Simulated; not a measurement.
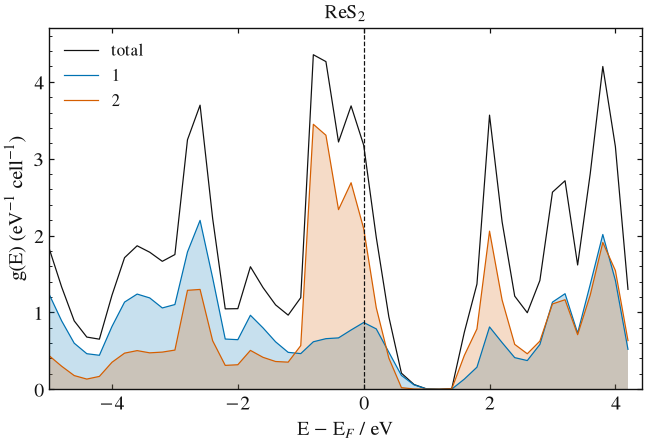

Density of states. Energies are counted from the Fermi level. The partial curves are projected on Löwdin-orthogonalised atomic shells.

Calculation on ReS₂, space group Fm-3m (No. 225), 3 atoms in the cell; a = 4.08 Å, b = 4.08 Å, c = 4.08 Å, α = 60.00°, β = 60.00°, γ = 60.00°.

Computed with an electronic-structure code: DFT, PBE, PAW with the program's default frozen-core files, scalar-relativistic, no spin polarisation, 12×12×12 k mesh.

The numbered curves are projections. Which is which? The candidates: Re 5d, S 3p.

1 is S 3p; 2 is Re 5d.

Metal or insulator, and how many states lie at the Fermi level?

It is a metal. The density of states at the Fermi level isn't well fixed here: it changes fast, and within 0.3 eV it runs from 1.5 to 3.7 per eV and cell.

Spin-orbit coupling is left out, which matters for Re.

The run behind this (3 atoms in its input) took 20 s on one thread (processor not recorded). The program was a development build.
